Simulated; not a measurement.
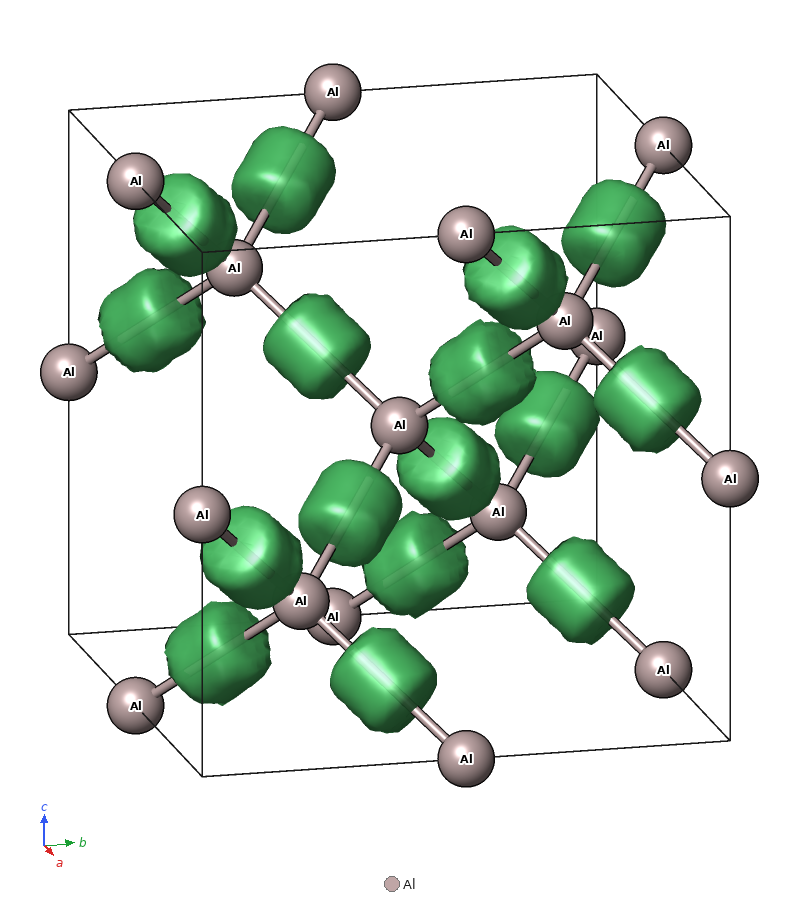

Figure 1: Al. Isosurface of the electron localisation function at 0.85 (green), seen slightly off an axis. Only the valence region is drawn (cores and ρ < 0.01 e/Å³ removed). Sticks mark near contacts.

Space group Fd-3m; set up as Al, diamond; a generated structure, not necessarily the stable one; changed on purpose from its base cell (volume × 1.04).

Theory: DFT, BLYP, plane waves (420 eV) with PAW, scalar-relativistic.

**What do the ELF domains correspond to?**

The ELF exceeds this value in 16 regions between bonded Al–Al atoms, counted in one cell of 8 atoms. Regions shared between cells count once.

Values along some short contacts:
Al–Al (2.70 Å): the ELF peaks at about 0.90 between the atoms.

**Metal or insulator at this level of theory?**

It is metallic or semimetallic at this level of theory: no gap opens.

Cost: the BLYP equation of state behind this (2 atoms in its input) took 1 s on 2 threads (processor not recorded). The program was a development build.
